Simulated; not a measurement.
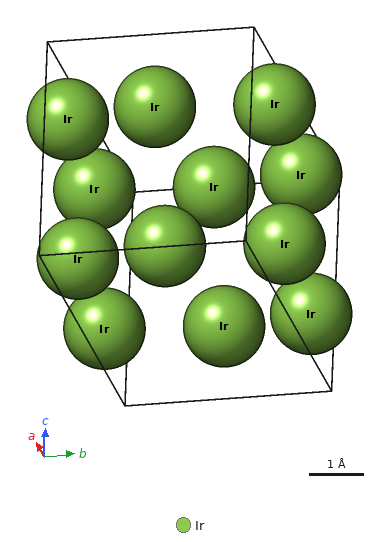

Fig. 1: The input geometry (spheres-only view of the cell 2 times as large as that of the calculation, set on its symmetry axes, seen at an oblique angle).

**Ir: geometry relaxation**

System: Ir (C2/m, 4 atoms in the cell).
Method: DFT PBE, scalar-relativistic, plane waves, PAW.

The structure was made by a generator, so it may or may not be a known phase. The run did not end well.

### Input file
```yaml
crystal:
  lattice:
    - [4.0434332673, -1.971250204, 0.0]
    - [4.0434332673, 1.971250204, 0.0]
    - [-0.7629693255, 0.0, 4.5571405168]
  atoms:
    - { symbol: Ir, position: [0.576155717, 0.576155717, 0.284616258] }
    - { symbol: Ir, position: [0.7435865739, 0.7435865739, 0.8183975322] }
    - { symbol: Ir, position: [0.2564134261, 0.2564134261, 0.1816024678] }
    - { symbol: Ir, position: [0.423844283, 0.423844283, 0.715383742] }
basis:
  ecutwfc: 420
kpoints:
  mp_grid: { grid: [14, 14, 10] }
hamiltonian:
  xc: pbe
scf:
  occupations: { method: gaussian, width: 0.1 }
output:
  forces: true
  stress: true
  eigenvalues: true
relax:
  adjacent_minimum: "off"
  f_tol: 0.01
  max_steps: 80
  cell: { stress_tol: 0.05 }
```

Launch command:
```bash
dft run input.yaml --threads 1 --pin off --max-ram 2560MiB --backend cpu --events-out ev --progress --plain --runs-dir out
```

### Log
```
Engine: dft, aarch64-unknown-linux-gnu
Pseudopotentials: kind: paw
Pseudopotential: Ir, paw, valence charge 17, recommended cutoff 420 eV (normal), Ir.paw
Functional definition: PBE
  parameter kappa = 0.804
  parameter beta = 0.06672455060314922
  exchange = pbe_x(kappa = kappa, mu = beta*pi^2/3)
  correlation = pbe_c(beta = beta)
Crystal: 4 atoms, lattice volume = 72.646 Å³
Basis set: ecut = 420 eV, 1419 PW (Γ), exchange–correlation on 64×64×64 points (8 copies of the dense FFT grid, shifted against one another)
Bands: 41, of which v1, the nominal top of the filled ones, is band 34 counted from 1 (33 counted from 0)
Symmetry: 4 space group operations
Space group: C2/m (ITA 12), of the structure as read, at distance tolerance 4.2e-5 Å
k-points: 534 of 1960
Non-local potential: Ir, projectors of the file, l = 0: 3, l = 1: 2, l = 2: 2, l = 3: 1
PAW form: soft (Blöchl's): semilocal exchange-correlation on the pseudo side does not see the compensation charge
PAW one-centre angular grid: Ir, 590 points (default); XC on 64 Gauss nodes
Initial density: superposition of atomic densities (neutral atoms: chi_scale 0, normalization atom), corrected by the library's trained network
Initial wavefunctions: pseudopotential atomic-orbital guess
Functional: x = pbe(κ = 0.804, μ = 0.2195149727645171), c = pbe(β = 0.06672455060314922)
SCF iter   1: F=—  HF=-47738.778089 eV  |F-HF|=—  |Δ(HF+E_count)|=         —  Δρ=1.10e-2  dr2=3.24e-2  ethr=1.77e-3  ⟨swp⟩=5.8  Hψ=78046  notcnv=0
preconditioner: auto → LDOS  [metal: Δε(μ)=0.001 eV  Ē_g=6.046 eV  σ=0.100 eV  W_gap=0.01  n_scr=20 (ndim 8)  ℏωp=26.1 eV  f_vac=0.023  D(μ)=4.13/eV (n_scr^D=40)  β→1.0]
SCF iter   2: F=—  HF=-47738.785296 eV  |F-HF|=—  |Δ(HF+E_count)|=   7.21e-3  Δρ=4.39e-3  dr2=1.03e-2  ethr=4.77e-5  ⟨swp⟩=2.4  Hψ=43568  notcnv=0  defer=300
SCF iter   3: F=—  HF=-47738.782014 eV  |F-HF|=—  |Δ(HF+E_count)|=   3.28e-3  Δρ=1.05e-3  dr2=1.50e-3  ethr=1.51e-5  ⟨swp⟩=2.7  Hψ=37899  notcnv=0  defer=300
SCF iter   4: F=—  HF=-47738.781726 eV  |F-HF|=—  |Δ(HF+E_count)|=   2.88e-4  Δρ=3.76e-4  dr2=1.35e-4  ethr=2.20e-6  ⟨swp⟩=2.0  Hψ=30915  notcnv=0  defer=300
SCF iter   5: F=—  HF=-47738.781708 eV  |F-HF|=—  |Δ(HF+E_count)|=   1.77e-5  Δρ=8.85e-5  dr2=5.81e-6  ethr=1.98e-7  ⟨swp⟩=2.0  Hψ=30703  notcnv=0  defer=300
SCF iter   6: F=—  HF=-47738.781688 eV  |F-HF|=—  |Δ(HF+E_count)|=   1.99e-5  Δρ=2.37e-5  dr2=6.01e-7  ethr=8.55e-9  ⟨swp⟩=2.0  Hψ=30775  notcnv=0  defer=299
SCF iter   7: F=-47738.781688 eV  HF=-47738.781688 eV  |F-HF|=8.86e-9  |Δ(HF+E_count)|=   1.33e-7  Δρ=5.03e-6  dr2=1.15e-8  ethr=1.47e-10  ⟨swp⟩=9.2  Hψ=89342  notcnv=0
SCF 1 converged in 7 iterations: F = -47738.781688 eV  dr2 = 1.15e-8
  greatest PAW one-centre occupation: 1.000 electrons in one spin orbital (limit 2), on the Ir atom at site 2 (counted from 0), in its partial waves of l = 0
relax step   1: F+E_penalty+E_count = -47738.78168806 eV  Δ(F+E_penalty+E_count) = +0.000e0 eV  max|allowed force component| = 8.333e-2 eV/Å  Δτ_max = 0.0000 Å  P = -0.032 GPa  Ω = 72.646 Å³  (7 SCF iters, dr2 threshold 1.00e-7 eV, accepted)
Crystal: 4 atoms, lattice volume = 72.611 Å³
Initial density: handed on by an earlier stage of this run
Initial wavefunctions: those handed on with the density
iter 1 solved again at ethr=8.99e-7 eV; its pass at ethr=3.10e-3 eV (dr2=6.11e-4 eV) is discarded
SCF iter   1: F=—  HF=-47738.783390 eV  |F-HF|=—  |Δ(HF+E_count)|=         —  Δρ=1.08e-3  dr2=5.89e-4  ethr=8.99e-7  ⟨swp⟩=2.0  Hψ=107428  notcnv=0
preconditioner: auto → LDOS  [metal: Δε(μ)=0.001 eV  Ē_g=6.046 eV  σ=0.100 eV  W_gap=0.00  n_scr=20 (ndim 8)  ℏωp=26.1 eV  f_vac=0.018  D(μ)=4.14/eV (n_scr^D=40)  β→1.0]
SCF iter   2: F=—  HF=-47738.783405 eV  |F-HF|=—  |Δ(HF+E_count)|=   1.51e-5  Δρ=6.53e-4  dr2=5.34e-4  ethr=8.66e-7  ⟨swp⟩=2.2  Hψ=37288  notcnv=0
SCF iter   3: F=—  HF=-47738.783249 eV  |F-HF|=—  |Δ(HF+E_count)|=   1.56e-4  Δρ=1.32e-4  dr2=2.13e-5  ethr=7.85e-7  ⟨swp⟩=2.0  Hψ=31564  notcnv=0
SCF iter   4: F=—  HF=-47738.783225 eV  |F-HF|=—  |Δ(HF+E_count)|=   2.36e-5  Δρ=3.65e-5  dr2=7.72e-7  ethr=3.13e-8  ⟨swp⟩=2.0  Hψ=31596  notcnv=0
SCF iter   5: F=-47738.783225 eV  HF=-47738.783225 eV  |F-HF|=2.47e-8  |Δ(HF+E_count)|=   3.33e-8  Δρ=1.01e-5  dr2=7.02e-8  ethr=5.88e-10  ⟨swp⟩=5.1  Hψ=80496  notcnv=0
SCF 2 converged in 5 iterations: F = -47738.783225 eV  dr2 = 7.02e-8
relax step   2: F+E_penalty+E_count = -47738.78322498 eV  Δ(F+E_penalty+E_count) = -1.537e-3 eV  max|allowed force component| = 6.086e-2 eV/Å  Δτ_max = 0.0070 Å  P = -0.022 GPa  Ω = 72.611 Å³  energy of the carried Pulay correction = +1.555e-5 eV  (5 SCF iters, dr2 threshold 4.00e-7 eV, accepted)
Crystal: 4 atoms, lattice volume = 72.607 Å³
Basis set: ecut = 420 eV, 1415 PW (Γ), exchange–correlation on 64×64×64 points (8 copies of the dense FFT grid, shifted against one another)
iter 1 solved again at ethr=5.65e-7 eV; its pass at ethr=3.10e-3 eV (dr2=3.84e-4 eV) is discarded
SCF iter   1: F=—  HF=-47738.783968 eV  |F-HF|=—  |Δ(HF+E_count)|=         —  Δρ=1.09e-3  dr2=3.59e-4  ethr=5.65e-7  ⟨swp⟩=3.0  Hψ=98012  notcnv=0
preconditioner: auto → LDOS  [metal: Δε(μ)=0.004 eV  Ē_g=6.048 eV  σ=0.100 eV  W_gap=0.02  n_scr=20 (ndim 8)  ℏωp=26.1 eV  f_vac=0.018  D(μ)=4.16/eV (n_scr^D=42)  β→1.0]
SCF iter   2: F=—  HF=-47738.783965 eV  |F-HF|=—  |Δ(HF+E_count)|=   2.59e-6  Δρ=3.44e-4  dr2=9.20e-5  ethr=5.27e-7  ⟨swp⟩=2.1  Hψ=32512  notcnv=0
SCF iter   3: F=—  HF=-47738.783918 eV  |F-HF|=—  |Δ(HF+E_count)|=   4.76e-5  Δρ=1.20e-4  dr2=2.03e-5  ethr=1.35e-7  ⟨swp⟩=2.1  Hψ=36563  notcnv=0
SCF iter   4: F=—  HF=-47738.783912 eV  |F-HF|=—  |Δ(HF+E_count)|=   5.25e-6  Δρ=3.93e-5  dr2=9.89e-7  ethr=2.98e-8  ⟨swp⟩=2.0  Hψ=31543  notcnv=0
SCF iter   5: F=-47738.783912 eV  HF=-47738.783912 eV  |F-HF|=3.11e-9  |Δ(HF+E_count)|=   3.16e-7  Δρ=8.70e-6  dr2=3.83e-8  ethr=3.40e-10  ⟨swp⟩=5.4  Hψ=83128  notcnv=0
SCF 3 converged in 5 iterations: F = -47738.783912 eV  dr2 = 3.83e-8
relax step   3: F+E_penalty+E_count = -47738.78391203 eV  Δ(F+E_penalty+E_count) = -6.870e-4 eV  max|allowed force component| = 1.694e-2 eV/Å  Δτ_max = 0.0102 Å  P = +0.002 GPa  Ω = 72.607 Å³  energy of the carried Pulay correction = +1.689e-5 eV  (5 SCF iters, dr2 threshold 2.31e-7 eV, accepted)
Crystal: 4 atoms, lattice volume = 72.619 Å³
iter 1 solved again at ethr=7.10e-8 eV; its pass at ethr=3.10e-3 eV (dr2=4.83e-5 eV) is discarded
SCF iter   1: F=—  HF=-47738.784050 eV  |F-HF|=—  |Δ(HF+E_count)|=         —  Δρ=3.81e-4  dr2=5.20e-5  ethr=7.10e-8  ⟨swp⟩=3.0  Hψ=96090  notcnv=0
preconditioner: auto → LDOS  [metal: Δε(μ)=0.001 eV  Ē_g=6.048 eV  σ=0.100 eV  W_gap=0.01  n_scr=20 (ndim 8)  ℏωp=26.1 eV  f_vac=0.018  D(μ)=4.16/eV (n_scr^D=42)  β→1.0]
SCF iter   2: F=—  HF=-47738.784027 eV  |F-HF|=—  |Δ(HF+E_count)|=   2.30e-5  Δρ=1.74e-4  dr2=3.73e-5  ethr=7.10e-8  ⟨swp⟩=2.4  Hψ=38507  notcnv=0
SCF iter   3: F=—  HF=-47738.784022 eV  |F-HF|=—  |Δ(HF+E_count)|=   4.84e-6  Δρ=5.29e-5  dr2=4.61e-6  ethr=5.49e-8  ⟨swp⟩=2.0  Hψ=31730  notcnv=0
SCF iter   4: F=—  HF=-47738.784021 eV  |F-HF|=—  |Δ(HF+E_count)|=   1.17e-6  Δρ=1.32e-5  dr2=7.91e-8  ethr=6.78e-9  ⟨swp⟩=2.0  Hψ=31499  notcnv=0
SCF iter   5: F=-47738.784021 eV  HF=-47738.784021 eV  |F-HF|=1.50e-9  |Δ(HF+E_count)|=   8.88e-9  Δρ=2.77e-6  dr2=3.05e-9  ethr=6.27e-11  ⟨swp⟩=4.3  Hψ=72153  notcnv=0
SCF 4 converged in 5 iterations: F = -47738.784021 eV  dr2 = 3.05e-9
relax step   4: F+E_penalty+E_count = -47738.78402129 eV  Δ(F+E_penalty+E_count) = -1.093e-4 eV  max|allowed force component| = 1.034e-2 eV/Å  Δτ_max = 0.0030 Å  P = -0.025 GPa  Ω = 72.619 Å³  energy of the carried Pulay correction = +1.199e-5 eV  (5 SCF iters, dr2 threshold 4.26e-8 eV, accepted)
```

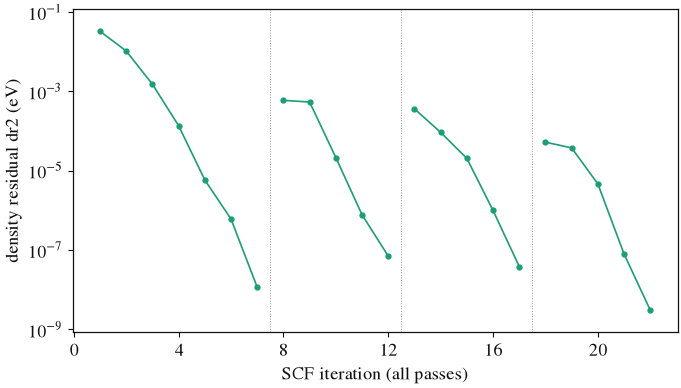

Fig. 2: Convergence of the self-consistent field: density residual dr2 against the SCF iteration. The dotted lines part the SCF passes of the relaxation: geometry steps, rejected trials and re-solves on a re-selected basis. The passes take 7, 5, 5 and 5 iterations.

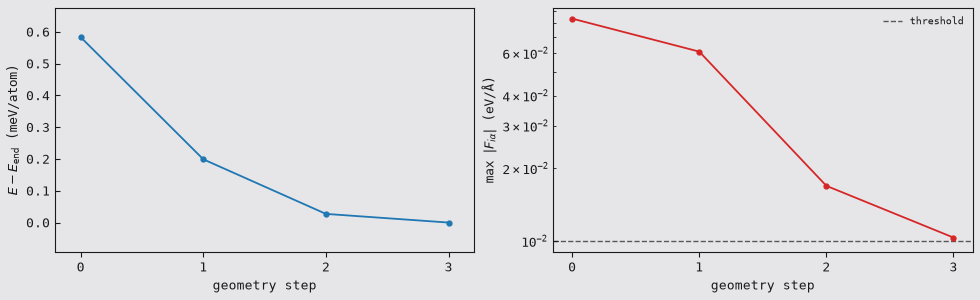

Fig. 3: Progress of the relaxation, step by step (the first geometry is step 0 here and step 1 in the log).

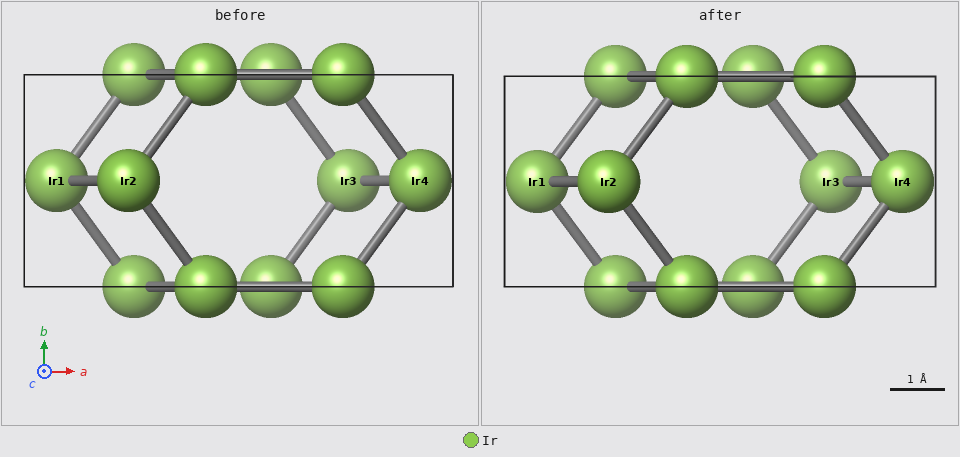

Fig. 4: Before (left) and after (right) the relaxation, at one scale (ball-and-stick view of the cell 2 times as large as that of the calculation, set on its symmetry axes, along the c axis). The run was cut off at its time limit before it had confirmed the relaxation, so the last structure need not be the relaxed one. The largest moves relative to the cell, 0.015 Å, are those of Ir2 and Ir3. The drawn cell changes at constant volume: a 8.087 → 8.128 Å (+0.5 %), b 3.942 → 3.909 Å (−0.9 %), c 4.621 → 4.631 Å (+0.2 %), β 99.5° → 99.2°. Distances before and after: Ir1–Ir4 2.714 → 2.744 Å, Ir1–Ir3 2.551 → 2.558 Å, Ir1–Ir2 2.610 → 2.605 Å, Ir2–Ir3 2.580 → 2.575 Å. The space group stays C2/m (No. 12). Over 3 geometry steps the energy falls by 0.6 meV per atom. Largest force component: 0.083 eV/Å at the start, 0.01 eV/Å at the end. The pressure goes from −0.03 to −0.03 GPa. (Atoms are counted from 1 in the order of the input.)

```
Step cancelled. What follows is not a result of the run: it is the report of the last solve that finished, which converged after 5 SCF iterations.
Free energy (F): -47738.784021 eV
Harris-Foulkes:  -47738.784021 eV  (|F-HF|=1.50e-9)
Internal energy: -47738.763243 eV  (E = F + TS)
E sigma→0 (E₀):  -47738.773632 eV
Entropy (-TS):   -0.020779 eV (-5.195 meV/atom)
Fermi energy:    18.874960 eV
--- Per-component energies (eV) ---
  E_band       = -774.659979
  E_kinetic    = 2483.226851
  E_local      = -6291.320459  (includes V_loc(G=0)·N_el)
  E_nonlocal   = 294.319406
  E_hartree    = 2430.665983
  E_xc         = -1066.916696
  E_vxc        = -1193.587523  (∫ρ·V_xc dr)
  E_paw        = -36894.261007  (= ΣΔE_a)
  E_vpaw       = -928.631218  (= ΣTr[D̂ρ^β])
  E_aug_tail   = 0.000267  (compensation charges beyond the density's cutoff)
  E_ewald      = -8694.477588
  E_smearing   = -0.020779  (= −TS)
  E_closure    = -0.000000  (closes the sum)
  Σ components = -47738.784021   (vs F -47738.784021, Δ=0.00e0)
--- Forces (eV/Å), atoms counted from 1 ---
  atom   1  Ir     0.00076133     0.00000000     0.01034428
  atom   2  Ir    -0.00283832     0.00000000     0.00179616
  atom   3  Ir     0.00283832    -0.00000000    -0.00179616
  atom   4  Ir    -0.00076133    -0.00000000    -0.01034428
  max |Σ_I F_I| component: 2.17e-19 eV/Å
--- Stress (GPa, compression-positive) ---
       -0.128932       0.000000      -0.007702
        0.000000      -0.094434      -0.000000
       -0.007701      -0.000000      -0.060912
  P = ⅓ Tr σ = -0.0948 GPa (-0.948 kbar)
--- Band table (eV; the first three rows and the last of 534) ---
  k-point 0: bands = ["-73.7658", "-73.7059", "-73.6001", "-73.5734", "-31.0387", "-30.9637", "-30.9217", "-30.7787", "-30.6370", "-30.4978", "-30.4921", "-30.2759", "-30.2604", "-30.2443", "-30.2256", "-30.1656", "9.7141", "12.6836", "13.5492", "13.6839", "13.8481", "13.9926", "14.4071", "14.4253", "14.8670", "15.5933", "15.8700", "15.9676", "16.5484", "16.8121", "16.9971", "17.2598", "17.7034", "17.8328", "19.3191", "19.6820", "20.1139", "20.9567", "23.6422", "25.6230", "26.1412"]
  k-point 1: bands = ["-73.7648", "-73.7069", "-73.5996", "-73.5739", "-31.0476", "-30.9621", "-30.9097", "-30.7741", "-30.6386", "-30.5191", "-30.4720", "-30.2726", "-30.2701", "-30.2347", "-30.2262", "-30.1750", "9.8167", "12.6628", "13.4575", "13.5871", "13.8285", "13.8589", "14.2890", "14.7231", "15.1154", "15.5001", "15.8765", "15.9257", "16.5209", "16.7784", "17.0327", "17.1176", "17.7502", "17.8761", "19.2797", "19.7067", "20.0370", "20.8051", "23.6720", "25.8390", "26.4429"]
  k-point 2: bands = ["-73.7621", "-73.7097", "-73.5981", "-73.5753", "-31.0667", "-30.9579", "-30.8868", "-30.7550", "-30.6428", "-30.5344", "-30.4582", "-30.2834", "-30.2740", "-30.2390", "-30.2215", "-30.1828", "10.1166", "12.5725", "13.1557", "13.4991", "13.6951", "13.8951", "14.2615", "15.0060", "15.3167", "15.4650", "15.6958", "15.9648", "16.4626", "16.5874", "16.8966", "17.3529", "17.6260", "18.0500", "19.1842", "19.7449", "19.8601", "20.5769", "23.6329", "26.1889", "27.4547"]
  k-point 533: bands = ["-73.7467", "-73.7047", "-73.6096", "-73.5845", "-30.9665", "-30.8909", "-30.8331", "-30.6968", "-30.6419", "-30.6026", "-30.5556", "-30.3354", "-30.3224", "-30.2514", "-30.2270", "-30.1873", "11.9731", "12.3705", "13.0029", "13.3061", "13.5235", "13.9258", "14.0645", "14.2611", "14.2913", "14.8415", "15.3938", "15.5366", "16.5007", "16.6195", "17.2092", "18.4754", "18.8912", "18.9434", "19.6691", "19.9525", "20.0717", "20.3258", "21.0548", "21.6058", "26.3103"]
End of that report.
Error: SIGTERM received: cancelled by the caller after 4 completed ionic steps
```

### Trajectory as extended XYZ (Å, eV, eV/Å), 4 frames, from step=1 to step=4
```
4
Lattice="4.0434 -1.9712 0.0000 4.0434 1.9712 0.0000 -0.7630 0.0000 4.5571" Properties=species:S:1:pos:R:3:forces:R:3 step=1 energy=-47738.78169 pressure_GPa=-0.03
Ir    4.4421    0.0000    1.2970    0.0704   0.0000   0.0833
Ir    5.3889    0.0000    3.7296    0.0631   0.0000   0.0298
Ir    1.9350    0.0000    0.8276   -0.0631   0.0000  -0.0298
Ir    2.8818    0.0000    3.2601   -0.0704   0.0000  -0.0833
4
Lattice="4.0554 -1.9622 0.0041 4.0554 1.9622 0.0041 -0.7606 0.0000 4.5617" Properties=species:S:1:pos:R:3:forces:R:3 step=2 energy=-47738.78322 pressure_GPa=-0.02
Ir    4.4596    0.0000    1.3093   -0.0051   0.0000  -0.0175
Ir    5.4068    0.0000    3.7398   -0.0609   0.0000  -0.0534
Ir    1.9433    0.0000    0.8300    0.0609   0.0000   0.0534
Ir    2.8906    0.0000    3.2605    0.0051   0.0000   0.0175
4
Lattice="4.0641 -1.9561 0.0104 4.0641 1.9561 0.0104 -0.7551 0.0000 4.5646" Properties=species:S:1:pos:R:3:forces:R:3 step=3 energy=-47738.78391 pressure_GPa=0.00
Ir    4.4724    0.0000    1.3171   -0.0111   0.0000   0.0169
Ir    5.4155    0.0000    3.7461   -0.0140   0.0000  -0.0047
Ir    1.9576    0.0000    0.8393    0.0140   0.0000   0.0047
Ir    2.9006    0.0000    3.2683    0.0111   0.0000  -0.0169
4
Lattice="4.0642 -1.9544 0.0113 4.0642 1.9544 0.0113 -0.7542 0.0000 4.5692" Properties=species:S:1:pos:R:3:forces:R:3 step=4 energy=-47738.78402 pressure_GPa=-0.03
Ir    4.4736    0.0000    1.3209    0.0008   0.0000   0.0103
Ir    5.4135    0.0000    3.7505   -0.0028   0.0000   0.0018
Ir    1.9607    0.0000    0.8413    0.0028   0.0000  -0.0018
Ir    2.9006    0.0000    3.2709   -0.0008   0.0000  -0.0103
```

### What the run reported

```tsv
quantity	value
outcome	stopped at the time limit
space group (tolerance 0.01 Å)	C2/m (12)
final cell	a = 4.510 Å, b = 4.510 Å, c = 4.631 Å, α = 98.30°, β = 98.30°, γ = 51.36°
hardware	1 thread of Arm Neoverse V1, 24 GiB of memory available, shared host
wall time	4.7 min
peak memory	1.2 GiB
```

The run was cut off by its time limit, so the output is incomplete.
